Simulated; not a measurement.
# Ta₈N₇: what the fields show

Input file:

```
crystal:
  lattice:
    - [0.0, 4.41, 4.41]
    - [4.41, 0.0, 4.41]
    - [4.41, 4.41, 0.0]
  atoms:
    - { symbol: Ta, position: [0.0, 0.0, 0.0] }
    - { symbol: Ta, position: [0.0, 0.0, 0.5] }
    - { symbol: Ta, position: [0.0, 0.5, 0.0] }
    - { symbol: Ta, position: [0.0, 0.5, 0.5] }
    - { symbol: Ta, position: [0.5, 0.0, 0.0] }
    - { symbol: Ta, position: [0.5, 0.0, 0.5] }
    - { symbol: Ta, position: [0.5, 0.5, 0.0] }
    - { symbol: Ta, position: [0.5, 0.5, 0.5] }
    - { symbol: "N", position: [0.25, 0.25, 0.75] }
    - { symbol: "N", position: [0.25, 0.75, 0.25] }
    - { symbol: "N", position: [0.25, 0.75, 0.75] }
    - { symbol: "N", position: [0.75, 0.25, 0.25] }
    - { symbol: "N", position: [0.75, 0.25, 0.75] }
    - { symbol: "N", position: [0.75, 0.75, 0.25] }
    - { symbol: "N", position: [0.75, 0.75, 0.75] }
scf:
  occupations: { method: gaussian, width: 0.2 }
output:
  forces: true
  stress: true
  eigenvalues: true
  write_density: true
  write_potential: true
  elf: true
  volumetric_format: npy
kpoints:
  mp_grid: { grid: [12, 12, 12] }
hamiltonian:
  xc: pbesol
relax:
  f_tol: 0.003
  max_steps: 60
  cell: { stress_tol: 0.05 }
```

Command:

```sh
dft run input.yaml --threads 8 --pin off --max-ram 24576MiB --backend cpu --events-out ev --progress --plain --runs-dir out
```

Below, planes, directions and counts refer to the conventional cell (a = 8.71 Å, b = 8.71 Å, c = 8.71 Å, α = 90.00°, β = 90.00°, γ = 90.00°).

The fields are those of the run's last geometry, not of the input's.

Space group Fm-3m; a generated structure, not necessarily the stable one; computed without spin polarisation.

These are results of an electronic-structure code, DFT PBEsol, scalar-relativistic, plane waves, PAW, not measurements.

In a PAW calculation such maps are meaningful between the atoms, not at the nuclei.

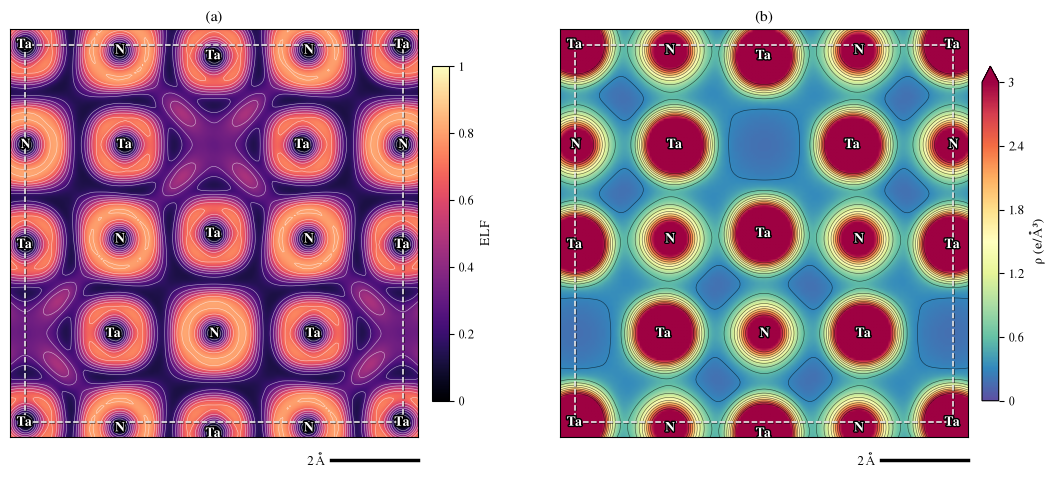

Figure 1. (a) electron localisation function; (b) valence electron density on the (100) plane of the conventional cell.

Describe what can be read from this map.

Answer. Atoms in the plane: Ta and N.
Ta–N (2.18 Å): ρ at the midpoint is about 0.56 e/Å³; the ELF peaks at about 0.80 in the valence shell of N, 0.7 Å from its nucleus, and is about 0.15 at the midpoint: no localised pair shows between them.
Ta–Ta (2.90 Å): ρ is about 0.33 e/Å³ halfway; the ELF is about 0.40 at the midpoint.
Ta–N (2.31 Å): the density is about 0.47 e/Å³ at the midpoint; the ELF peaks at about 0.80 in the valence shell of N, 0.7 Å from its nucleus, and is about 0.20 at the midpoint: no localised pair shows between them.
Between the atoms the lowest density in this plane is 0.18 e/Å³.
The features right at Ta lie inside the PAW spheres, where the map follows smoothed inner orbitals and isn't to be read closely.

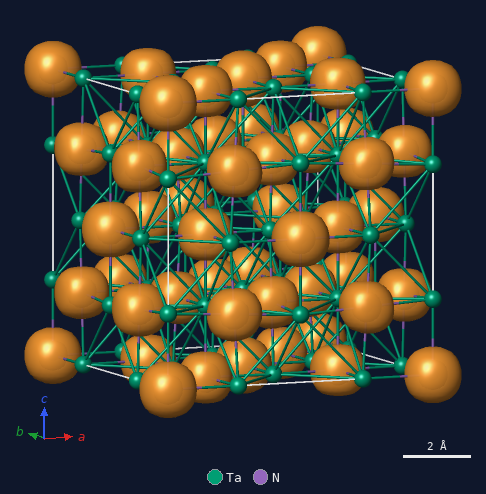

Figure 2. Isosurface of the ELF at 0.7 (orange), seen slightly off an axis. Core shells and regions of very low density are left out. Sticks mark near contacts.

Describe the localisation domains.

Answer. The surface consists of 28 regions wrapped around N (the valence shell of each), counted in one cell of 60 atoms. Regions shared between cells count once.

Metal or insulator at this level of theory?

Answer. It has no gap at the Fermi level in this calculation; for some compounds with open d or f shells that is a failure of the functional, or of the magnetic order tried, and not a property.

Time and hardware: the PBEsol cell relaxation behind this (15 atoms in its input) took 56 s of wall time on 8 threads of AMD EPYC 9R14 (Zen 4), with a peak memory of 1.5 GiB. The host was shared, so the time is rough. The program was a development build.
